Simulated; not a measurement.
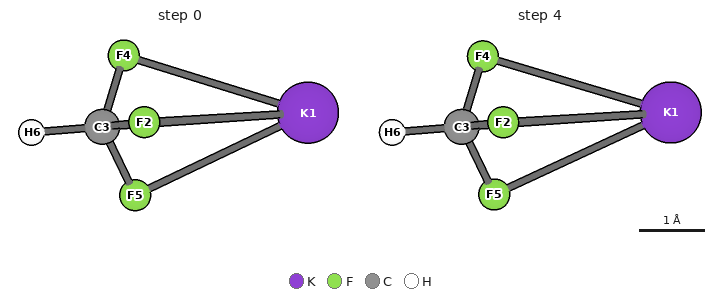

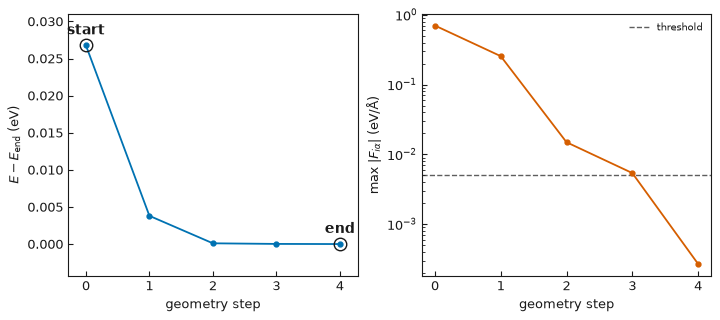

First and last geometry of a relaxation of CHF₃K (charge +1), with the history of the run. Style: ball-and-stick. Shown at a tilt.

Level of theory: RKS PBE0-D4/def2-TZVP.

The input:
```yaml
crystal:
  periodic: [false, false, false]
  atoms:
    - {symbol: K, position_ang: [-0.070848, 0.411141, -2.587445]}
    - {symbol: F, position_ang: [1.072296, 0.640631, 0.178509]}
    - {symbol: C, position_ang: [0.016405, -0.095166, 0.597327]}
    - {symbol: F, position_ang: [-1.101274, 0.574809, 0.233163]}
    - {symbol: F, position_ang: [0.033772, -1.249042, -0.112159]}
    - {symbol: H, position_ang: [0.049650, -0.282373, 1.690605]}
basis:
  gaussian: {orbitals: def2-TZVP}
total_charge: 1
hamiltonian: {xc: pbe0, dispersion: d4}
relax: {f_tol: 0.005, max_steps: 200}
```

Command:
```bash
dft run in.yaml --threads 4 --pin off --events-out ev --progress --plain --max-ram 9574MiB
```

Q: Did the run converge, and what did it change?

A: It converged. The energy falls by 0.027 eV in 4 geometry steps. The largest force component goes from 0.7 to 0.00027 eV/Å. K1 moves most after the best rigid fit: 0.044 Å. Largest moves by element: K 0.044 Å, F 0.021 Å, H 0.011 Å, C 0.009 Å. Near-neighbour distances that change, for instance: K1–C3 3.226 → 3.279 Å, K1–F4 3.007 → 3.055 Å, K1–F5 2.982 → 3.030 Å, K1–F2 3.002 → 3.049 Å.

Timing: the PBE0-D4/def2-TZVP relaxation behind this (6 atoms in its input) took 11 s of wall time on 4 threads of Arm Neoverse V2. The host was shared with other jobs. The program was a development build.
